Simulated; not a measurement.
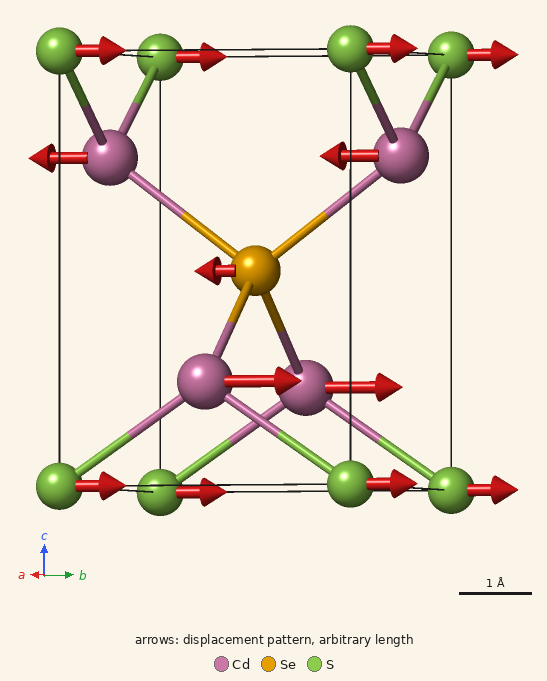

One vibrational mode of a crystal of Cd₂SeS (a generated structure) at the zone centre. Displacements are drawn as red arrows; their common scale and sign are arbitrary. The picture is a ball-and-stick view of the cell of the calculation, seen from a free direction.

Theory: DFT PBE, scalar-relativistic, plane waves, PAW. Settings: plane-wave cutoff 420 eV; k-point mesh 6 × 6 × 6; occupations fixed; no spin polarisation.

Frequencies are those without the non-analytic (LO–TO) term.

What mode is this, and where does it lie in the spectrum?

Answer. This is the E mode (doubly degenerate; one member of the set is drawn) at 48 cm⁻¹, the lowest optical level, infrared- and Raman-active by symmetry. All motion is along b; it mainly bends the Cd–Se, Cd–S bonds; the kinetic energy is shared as Cd 83 %, Se 11 %, S 6 %.

Run time: the PBE phonon run behind this needed 9.3 min of wall time on one thread of Intel Xeon 6975P-C (Granite Rapids), with a peak memory of 1.8 GiB. The host was shared with other jobs. The program was a development build.
